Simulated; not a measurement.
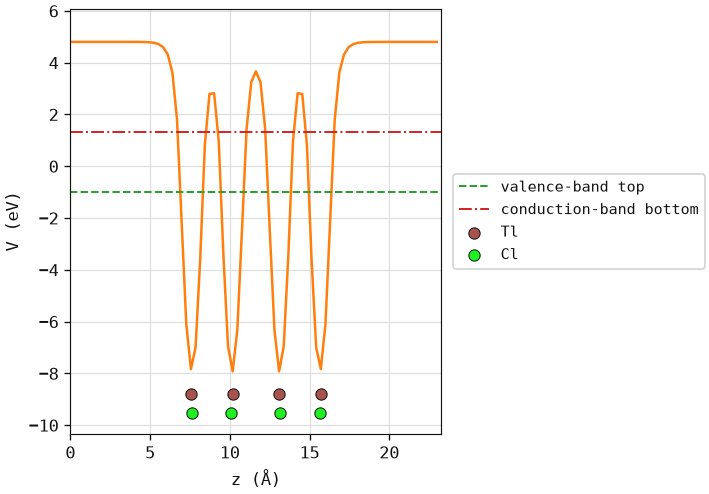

Plane-averaged electrostatic potential energy of an electron across the slab; circles at the bottom mark the heights of the atoms.

Input of the run:

```
crystal:
  lattice:
    - [3.8972442673, 0.0, 0.0]
    - [0.0, 5.5115356986, 0.0]
    - [0.0, 0.0, 23.267303548]
  atoms:
    - { symbol: Tl, position: [0.0, 0.5, 0.3252174325] }
    - { symbol: Cl, position: [0.5, 0.0, 0.3283398319] }
    - { symbol: Tl, position: [0.0, 0.0, 0.4380884121] }
    - { symbol: Cl, position: [0.5, 0.5, 0.434299559] }
    - { symbol: Tl, position: [0.0, 0.5, 0.5619124965] }
    - { symbol: Cl, position: [0.5, 0.0, 0.5656995096] }
    - { symbol: Tl, position: [0.0, 0.0, 0.6747833614] }
    - { symbol: Cl, position: [0.5, 0.5, 0.671659397] }
basis:
  ecutwfc: 420
kpoints:
  mp_grid: { grid: [7, 5, 1] }
  band_path:
    path: [[0.5, 0, 0], [0, 0, 0], [0, 0.5, 0], [0.5, 0.5, 0], [0, 0, 0]]
    npoints: 12
hamiltonian:
  xc: pbe
scf:
  occupations: { method: gaussian, width: 0.05 }
  n_extra_bands: 44
output:
  forces: true
  eigenvalues: true
  populations: true
  fatbands: true
magnetization:
  noncollinear: true
  spin_orbit: true
efield:
  axis: 3
  dipole_correction: true
  ramp_width: 0.04
```

Run as:
```bash
dft run input.yaml --threads 2 --pin off --max-ram 5632MiB --backend cpu --events-out ev --progress --plain --runs-dir out
```

Question: What are the ionisation potential and the electron affinity of the slab?

Answer: From the vacuum level at the right face the ionisation potential is 5.79 eV and the electron affinity 3.46 eV; the left face gives the same. The slab's gap, their difference before rounding, is 2.32 eV. The two vacuum levels nearly agree, so the slab has next to no dipole along its normal.

Question: How thick are slab and vacuum?

Answer: The outermost atoms are 8.1 Å apart, which leaves 15.1 Å of vacuum in a cell 23.3 Å high.

The PBE single point with spin-orbit coupling behind this (8 atoms in its input) needed 15 min on 2 threads of Arm Neoverse V2, with a peak memory of 3.9 GiB. The host was shared, and the program was a development build.
